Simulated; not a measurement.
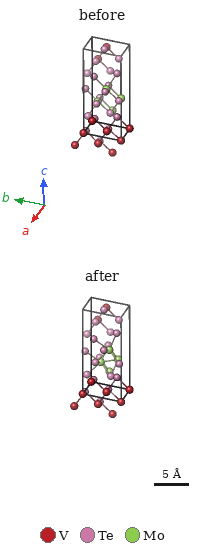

The structure of a crystal of VTe4Mo (a generated structure, set up in P1) (coarse preliminary run) before (top) and after (bottom) a relaxation, at one scale.

The picture is a ball-and-stick view of the cell of the calculation, repeated 2 × 1 × 1 with one cell outlined, seen from a free direction.

Level of theory: DFT PBE, scalar-relativistic, plane waves, PAW.

The input:
```yaml
crystal:
  lattice:
    - [3.5136733105, 0.0248253176, 0.0118974421]
    - [0.04299881, 6.0602911386, -0.0345042233]
    - [0.0511534973, -0.0856511835, 15.3976080921]
  atoms:
    - { symbol: V, position: [0.0074117769, -0.0001556779, 0.0036789585], spin: 0.89 }
    - { symbol: V, position: [0.5090756394, 0.4952041651, -0.0017818233], spin: 0.89 }
    - { symbol: Te, position: [0.5176582931, 0.1674333886, 0.3891163382] }
    - { symbol: Te, position: [0.9979591827, 0.6560583736, 0.3785141086] }
    - { symbol: Te, position: [0.4948113975, 0.1701209401, 0.8856047122] }
    - { symbol: Te, position: [1.0112198765, 0.6670508705, 0.886353237] }
    - { symbol: Te, position: [-0.0054017275, 0.3391617105, 0.1081994161] }
    - { symbol: Te, position: [0.4865287648, 0.8247458302, 0.1145596125] }
    - { symbol: Te, position: [0.0007040249, 0.3356697114, 0.6257512844] }
    - { symbol: Te, position: [0.5001713379, 0.8341321708, 0.6155761817] }
    - { symbol: Mo, position: [-0.0431709837, 0.0079692463, 0.49679322] }
    - { symbol: Mo, position: [0.5230324176, 0.5026092708, 0.497634754] }
basis:
  ecutwfc: 420
kpoints:
  mp_grid: { grid: [6, 4, 2] }
hamiltonian:
  xc: pbe
scf:
  occupations: { method: gaussian, width: 0.2 }
  lower_state_search: "off"
output:
  forces: true
  stress: true
  eigenvalues: true
  populations: true
magnetization:
  spin_polarized: true
relax:
  adjacent_minimum: "off"
  f_tol: 0.025
  max_steps: 60
  cell: { stress_tol: 0.25 }
```

Launched with:
```bash
dft run input.yaml --threads 4 --pin off --max-ram 8192MiB --backend cpu --events-out ev --progress --plain --runs-dir out
```

Question: Describe what moved and what it gained.

Answer: The run was cut off at its time limit before the relaxation converged, so the last structure is only a point on the way. Mo12 moves most relative to the cell: 0.53 Å roughly along [−1 −3 0]. By element the largest moves are Mo 0.53 Å, Te 0.42 Å, V 0.07 Å. Cell: a 3.514 → 3.530 Å (+0.5 %), b 6.061 → 6.212 Å (+2.5 %), c 15.398 → 15.408 Å (+0.1 %), γ 89.2° → 90.0°. Volume +3.1 %. Near-neighbour distances that change, for instance: Mo11–Mo12 3.621 → 2.756 Å, Te4–Te10 4.202 → 3.557 Å, Te4–Te10 (another image) 4.162 → 3.541 Å, Mo11–Mo12 (another image) 3.344 → 2.742 Å. New near contacts form, among them: Mo11–Mo12 (3.34 → 2.74 Å), Mo11–Mo12 (3.62 → 2.76 Å). Among the angles between lasting bonds that change: Te4–Mo12–Te10 102.2° → 76.8°, Mo11–Te4–Mo12 78.3° → 103.2°, Te4–Mo12–Te9 179.4° → 155.4°. The space group stays P1 (No. 1). Over 4 geometry steps the energy falls by 1.430 eV per cell of the calculation. Largest force component: 3 eV/Å at the start, 1.3 eV/Å at the end. Pressure: 3.46 GPa at the start and 0.50 GPa at the end. Cost: 9.1 min on 4 threads of Intel(R) Xeon(R) Platinum 8488C (Sapphire Rapids), on a shared host, peak memory 2.1 GiB.

Limits of the set-up: without a dispersion correction the spacing of layers or molecules that only dispersion holds together is unreliable.
